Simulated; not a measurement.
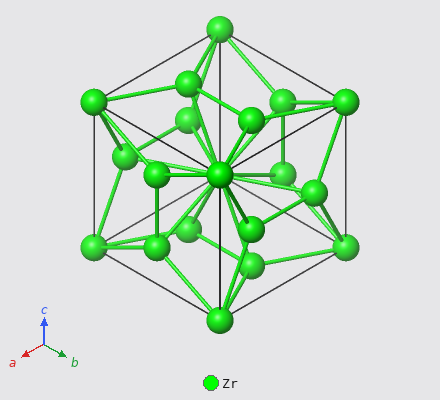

The structure, seen along [111]; the drawing may span several cells.

Structure (in its standard cell), the geometry relaxed with DFT, BLYP, plane waves (420 eV) with PAW, scalar-relativistic; the starting structure was generated, so it need not be a known form of this composition:

```cif
data_structure
_symmetry_space_group_name_H-M 'P 1'
_symmetry_Int_Tables_number 1
_cell_length_a 5.7651
_cell_length_b 5.7651
_cell_length_c 5.7651
_cell_angle_alpha 90.000
_cell_angle_beta 90.000
_cell_angle_gamma 90.000
_cell_volume 191.61
loop_
_atom_site_label
_atom_site_type_symbol
_atom_site_fract_x
_atom_site_fract_y
_atom_site_fract_z
_atom_site_occupancy
Zr1 Zr 0.00000 0.00000 0.00000 1
Zr2 Zr 0.50000 0.50000 0.50000 1
Zr3 Zr 0.25000 0.00000 0.50000 1
Zr4 Zr 0.75000 0.00000 0.50000 1
Zr5 Zr 0.50000 0.25000 0.00000 1
Zr6 Zr 0.50000 0.75000 0.00000 1
Zr7 Zr 0.00000 0.50000 0.25000 1
Zr8 Zr 0.00000 0.50000 0.75000 1
```

What does the kinematic electron diffraction pattern along [111] look like at 200 kV (B = 1 Å²)?

Answer. The spots form a hexagonal net with both shortest vectors at d = 4.08 Å, 60.0° apart. They are -1 0 1 (itself too weak to see) and 0 -1 1 (itself too weak to see). The pattern has symmetry 6mm. Reflections such as 0 1 -1, 1 -1 0, 1 0 -1 are allowed by the space group alone, but for these atoms absent or too weak to see.

Strongest reflections with d > 1.25 Å, one of each family (|F|² from tabulated Gaussian fits of the electron scattering factors, times a small damping for the curvature of the Ewald sphere):

```csv
hkl,d (Å),I (strongest = 100)
2 -1 -1,2.354,100
3 -1 -2,1.541,37
```

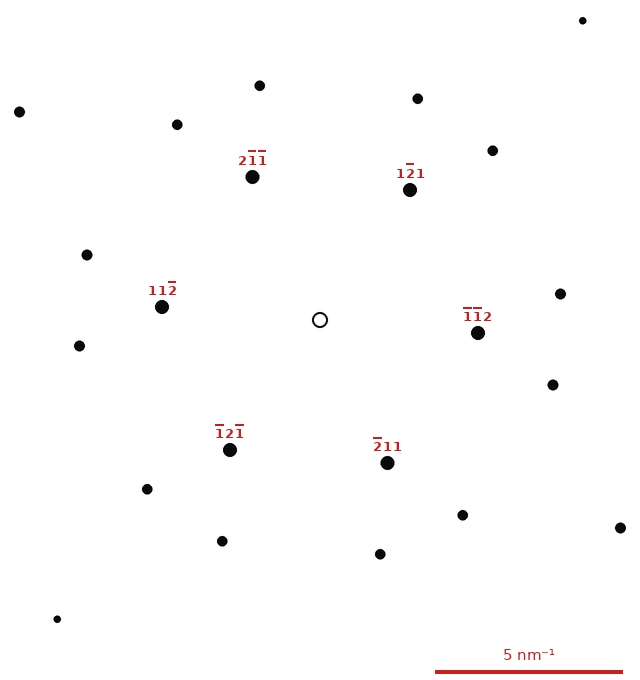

Calculated pattern, seen from the source side with [111] pointing towards the source.

Time and hardware: the BLYP relaxation behind this (8 atoms in its input) took 16 s of wall time on 4 threads of Intel Xeon Platinum 8259CL (Skylake/Cascade Lake), with a peak memory of 0.7 GiB. Command: `dft run input.yaml --threads 4 --pin off --max-ram 8192MiB --backend cpu --events-out ev --progress --plain --runs-dir out`. The host was shared with other jobs. The program was a development build.
